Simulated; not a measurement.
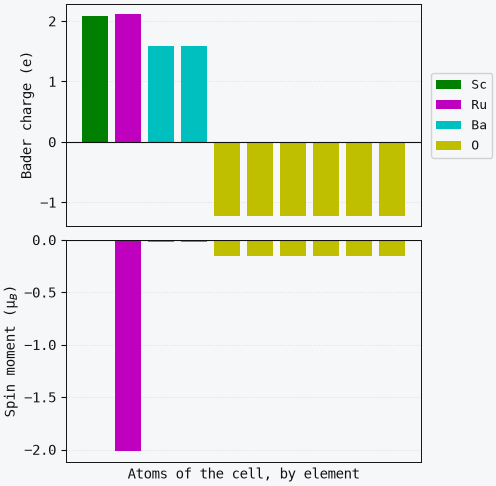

Write a caption with the findings.

Bader charges of the atoms (positive: electrons lost), with their spin moments below. System: Ba₂ScRuO₆, space group Fm-3m, 10 atoms in the cell, a structure borrowed from another compound. Level of theory: DFT with r2SCAN, PAW plane waves, spin-polarised, 4×4×4 k mesh, Fermi-Dirac smearing of 0.019 eV.

The Bader charges are Ru +2.11 e, Sc +2.09 e, Ba +1.59 e and O −1.23 e. Summed over the cell, Ba gives up most (3.2 e) and O takes most (7.4 e). The largest moments sit on Ru, up to 2.0 μB; the cell's net moment is 3.0 μB.

The structure was built from a prototype or by substitution, so it need not be a known phase.

Cost: the run behind this (10 atoms in its input) took 64 s of wall time on 2 threads (processor not recorded). The program was a development build.
